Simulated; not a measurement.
**Energy of InSe along a strain of the cell**

System: InSe (slab, 4 atoms in the cell).
Method: DFT PBE+D3(BJ), scalar-relativistic, plane waves, PAW, PAW set soft_1, no spin polarisation.

The 7 runs differ only in the geometry, by a strain of the cell at fixed fractional positions. Against run 4, the strain is εxx = η and εyy = η.

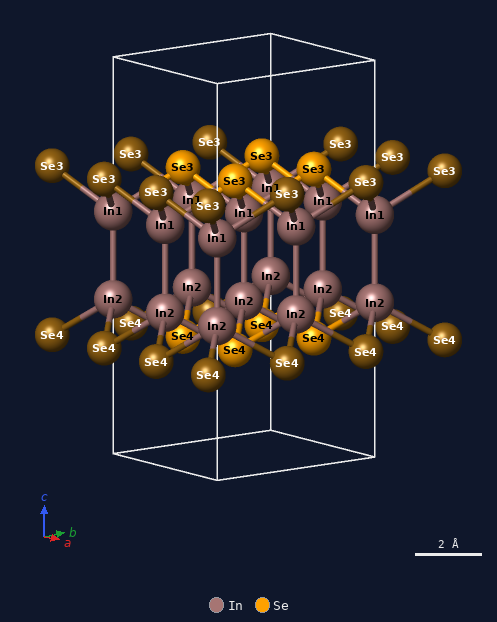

Figure 1. The structure of run 4 (ball-and-stick view of the 2 × 2 repeat of the cell, with the vacuum cut short, seen slightly off an axis; neighbours outside the cell are drawn fainter; atoms are numbered from 1 in the order of the input). An atom can appear more than once, as a periodic image.

### Input of run 4
```yaml
crystal:
  lattice:
    - [4.027, 0.0, 0.0]
    - [-2.0135, 3.487484301, 0.0]
    - [0.0, 0.0, 34.0]
  atoms:
    - { symbol: In, position: [0.0, 0.0, 0.5396781247] }
    - { symbol: In, position: [0.0, 0.0, 0.4603218753] }
    - { symbol: Se, position: [0.3333333333, 0.6666666667, 0.5764558824] }
    - { symbol: Se, position: [0.3333333333, 0.6666666667, 0.4235441176] }
  periodic: [true, true, false]
basis:
  ecutwfc: 420
kpoints:
  mp_grid: { grid: [9, 9, 1] }
hamiltonian:
  xc: pbe
  pseudopotentials: { kind: paw, paw: { folder: soft_1 } }
  dispersion: d3bj
scf:
  occupations: { method: gaussian, width: 0.02 }
output:
  forces: true
  stress: true
  eigenvalues: true
```

Command:
```bash
dft run input.yaml --threads 2 --pin off --max-ram 6144MiB --backend cpu --events-out ev --progress --plain --runs-dir out
```

Lattice vectors (Å) and fractional positions of run 4:
```
   4.027000    0.000000    0.000000
  -2.013500    3.487484    0.000000
   0.000000    0.000000   34.000000
In  0.000000  0.000000  0.539678
In  0.000000  0.000000  0.460322
Se  0.333333  0.666667  0.576456
Se  0.333333  0.666667  0.423544
```

Run 3 differs from it as follows:
```diff
-    - [4.027, 0.0, 0.0]
-    - [-2.0135, 3.487484301, 0.0]
+    - [3.92, 0.0, 0.0]
+    - [-1.96, 3.3948195828, 0.0]
```

### Results, with one run withheld

| run | strain parameter η (%) | free energy per atom, from the lowest run given (meV) | gap on the mesh (eV) |
| --- | --- | --- | --- |
| 1 | −7.9960 | 223.82 | 2.52 |
| 2 | −5.3390 | 98.51 | 2.30 |
| 3 | −2.6571 | ? | ? |
| 4 | 0.0000 | 0.00 | 1.57 |
| 5 | 2.6571 | 7.35 | 1.26 |
| 6 | 5.3390 | 42.39 | 1.01 |
| 7 | 7.9960 | 98.55 | 0.80 |

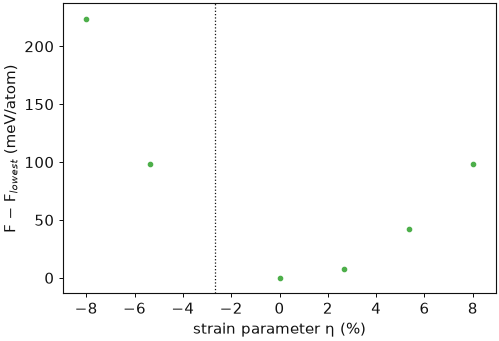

Figure 2. Free energy per atom of the runs given; the dotted line marks run 3.

What should run 3 give?

A cubic polynomial in the coordinate, fitted to the 6 runs given, misses them by at most 0.84 meV per atom. With x = η − 0.4428, it reads F = −1.7216 − 0.97201 x + 2.4312 x² − 0.072987 x³ (meV per atom). At run 3 it gives 26.83 meV per atom, and the run itself gives 27.13. The fit has its minimum at η = 0.6445 %. The gap on the mesh goes, without turning, from 2.52 eV in run 1 to 0.80 eV in run 7; run 3 has 1.92 eV. These are gaps of this functional on this mesh, which can miss the band edges; they aren't the measured gap.

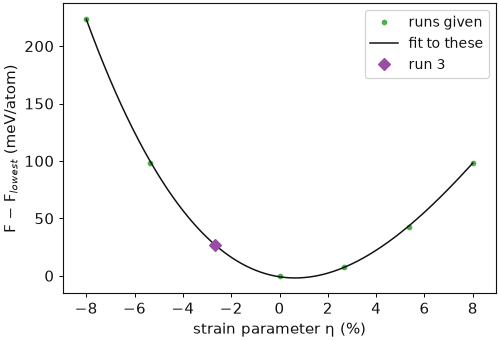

Figure 3. The fit and the withheld run.

### Output, shortened to warnings, some set-up lines, iterations and results (run 3)
```
Basis set: ecut = 420 eV, 8945 PW (Γ), exchange–correlation on 54×54×480 points (8 copies of the dense FFT grid, shifted against one another)
Symmetry: 12 space group operations
k-points: 12 of 81 (time reversal used)
Initial density: superposition of atomic densities (neutral atoms: chi_scale 0, normalization atom)
[...]
SCF iter   1: F=—  HF=-22137.262893 eV  |F-HF|=—  |Δ(HF+E_count)|=         —  Δρ=1.53e-2  dr2=1.79e0  ethr=3.05e-3  ⟨swp⟩=1.0  Hψ=3156  notcnv=0
SCF iter   2: F=—  HF=-22136.886127 eV  |F-HF|=—  |Δ(HF+E_count)|=   3.77e-1  Δρ=7.60e-3  dr2=5.01e-1  ethr=3.05e-3  ⟨swp⟩=5.1  Hψ=962  notcnv=0  defer=2
SCF iter   3: F=—  HF=-22136.836037 eV  |F-HF|=—  |Δ(HF+E_count)|=   5.01e-2  Δρ=4.24e-3  dr2=1.53e-1  ethr=8.63e-4  ⟨swp⟩=4.2  Hψ=859  notcnv=0  defer=17
SCF iter   4: F=—  HF=-22136.817370 eV  |F-HF|=—  |Δ(HF+E_count)|=   1.87e-2  Δρ=1.44e-3  dr2=6.51e-3  ethr=2.64e-4  ⟨swp⟩=3.6  Hψ=721  notcnv=0  defer=17
SCF iter   5: F=—  HF=-22136.818746 eV  |F-HF|=—  |Δ(HF+E_count)|=   1.38e-3  Δρ=2.67e-4  dr2=2.06e-4  ethr=1.12e-5  ⟨swp⟩=2.8  Hψ=797  notcnv=0  defer=18
SCF iter   6: F=—  HF=-22136.818913 eV  |F-HF|=—  |Δ(HF+E_count)|=   1.67e-4  Δρ=7.41e-5  dr2=1.62e-5  ethr=3.55e-7  ⟨swp⟩=3.2  Hψ=849  notcnv=0  defer=18
SCF iter   7: F=—  HF=-22136.818923 eV  |F-HF|=—  |Δ(HF+E_count)|=   1.01e-5  Δρ=1.81e-5  dr2=1.41e-6  ethr=2.80e-8  ⟨swp⟩=3.4  Hψ=790  notcnv=0  defer=18
SCF iter   8: F=-22136.818925 eV  HF=-22136.818925 eV  |F-HF|=5.05e-8  |Δ(HF+E_count)|=   1.44e-6  Δρ=3.38e-6  dr2=4.54e-8  ethr=1.72e-10  ⟨swp⟩=16.5  Hψ=2931  notcnv=0
SCF 1 converged in 8 iterations: F = -22136.818925 eV  dr2 = 4.54e-8
SCF converged after 8 iterations
Free energy (F): -22136.818925 eV
Harris-Foulkes:  -22136.818925 eV  (|F-HF|=5.05e-8)
Internal energy: -22136.818925 eV  (E = F + TS)
E sigma→0 (E₀):  -22136.818925 eV
Fermi energy:    -4.961194 eV
--- Per-component energies (eV) ---
  E_band       = -1636.930602
  E_kinetic    = 662.387607
  E_local      = -145081.587062  (includes V_loc(G=0)·N_el)
  E_nonlocal   = -54.626854
  E_hartree    = 72064.805056
  E_xc         = -457.329304
  E_vxc        = -361.128377  (∫ρ·V_xc dr)
  E_paw        = -12679.408046  (= ΣΔE_a)
  E_vpaw       = -931.591389  (= ΣTr[D̂ρ^β])
  E_aug_tail   = -0.000426  (compensation charges beyond the density's cutoff)
  E_ewald      = 63409.899614
  E_disp       = -0.959508  (pairwise vdW)
  E_smearing   = -0.000000  (= −TS)
  E_closure    = -0.000000  (closes the sum)
  Σ components = -22136.818925   (vs F -22136.818925, Δ=0.00e0)
--- Forces (eV/Å), atoms counted from 1 ---
  atom   1  In     0.00000000     0.00000000    -0.20612619
  atom   2  In     0.00000000     0.00000000     0.20612619
  atom   3  Se     0.00000000    -0.00000000     0.79387067
  atom   4  Se     0.00000000    -0.00000000    -0.79387067
  max |Σ_I F_I| component: 8.14e-17 eV/Å
--- 2D stress c σ (N/m, compression-positive) ---
        4.161316      -0.000000       0.000000
       -0.000000       4.161316       0.000000
        0.000000       0.000000       0.000000
  P = ½ c Tr σ = 4.1613 N/m
  ° read free of the cell's end (the report's vacuum.weakly_bound_levels)
```

Run times: 7 timed runs behind this (PBE+D3(BJ) single point; inputs of 4 atoms) needed 18 to 26 s of wall time each (median 20 s), on 2 threads of Arm Neoverse N1. The hosts were shared, and the program was a development build.
